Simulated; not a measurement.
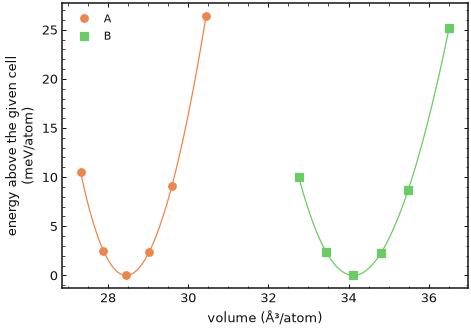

The figure compares two calculations of the energy against volume, each curve from its own zero. The first is for LaSe, space group Fm-3m (No. 225) (cell built by us, not taken from a database).

The cell holds 2 atoms.

Computed with an electronic-structure code: plane-wave density functional theory, PAW datasets, Gaussian smearing 0.05 eV: equation of state, the given cell scaled in volume with shape and atoms relaxed at each volume (as far as symmetry leaves them free); third-order Birch-Murnaghan fit. Level: PBE, spin-orbit.

- PAW set: soft_2
- wave cutoff: 420 eV
- k mesh: 10×10×10
- symmetry use: detected

In the second, Se is replaced by Te on all its sites, which gives LaTe in the same structure.

### Which of A and B is the second calculation, and what did the change do?

B. The equilibrium volume rises from 28.45 to 34.12 Å³/atom (+20 %) and the bulk modulus falls from 68.7 to 54.7 GPa (−20 %).

V0 and the bulk modulus come from third-order Birch–Murnaghan fits.

Run times: 12 of the runs behind this (inputs of 2 atoms) took 6.5 to 41 s of wall time each (median 10 s), on 4 threads of AMD EPYC (Zen 3) or Arm Neoverse V2. The hosts were shared with other jobs. The program was a development build.
